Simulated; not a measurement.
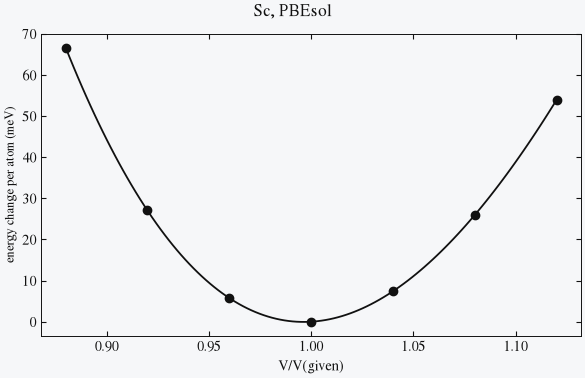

The picture above shows the energy change per atom against V/V(given) for Sc, space group Im-3m (No. 229).

Starting cell:
```yaml
crystal:
  lattice:
    - [-1.81564, 1.81564, 1.81564]
    - [1.81564, -1.81564, 1.81564]
    - [1.81564, 1.81564, -1.81564]
  atoms:
    - { symbol: Sc, position: [0.00000, 0.00000, 0.00000] }
```

Calculation: plane-wave DFT, scalar-relativistic PAW made under PBE with cores redone for the functional, no dispersion; the given relaxed cell is scaled uniformly, energy at zero smearing counts from the unscaled cell, pressure at the given Fermi-Dirac smearing is positive in compression. Level: PBEsol, no spin polarisation.

```json
{"setting": "wave cutoff", "value": "420 eV"}
{"setting": "smearing width", "value": "0.1 eV"}
{"setting": "k mesh", "value": "14×14×14"}
```

V(given) is 23.94 Å³/atom.

This calculation gives: equilibrium volume 23.86 Å³/atom and bulk modulus 55.5 GPa.

Now the level changes from PBEsol to RPBE, each curve being scaled from that level's own relaxed cell. The second calculation uses k mesh 13×13×13. What happens?

The equilibrium volume rises from 23.86 to 25.83 Å³/atom (+8.3 %) and the bulk modulus falls from 55.5 to 49.9 GPa (−10 %).

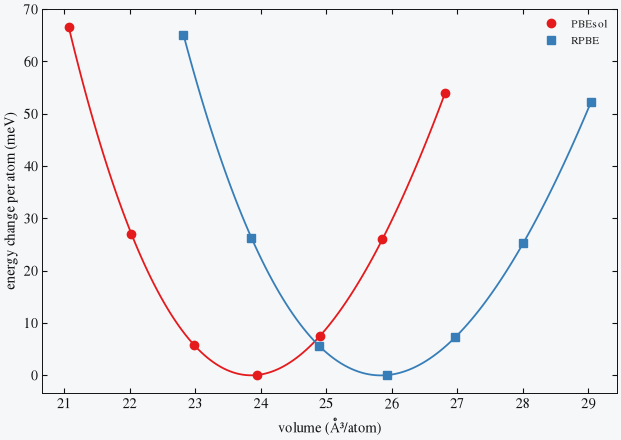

The two results together.

V0 and the bulk modulus come from third-order Birch–Murnaghan fits.

Wall times: RPBE equation of state (7 runs), 0.79 to 1.1 s each on 2 threads of Arm Neoverse V1; PBEsol equation of state (7 runs), 0.87 to 0.97 s each on 2 threads (processor not recorded). The times give a sense of scale, and aren't a controlled comparison. Some hosts were shared, and the program was a development build.
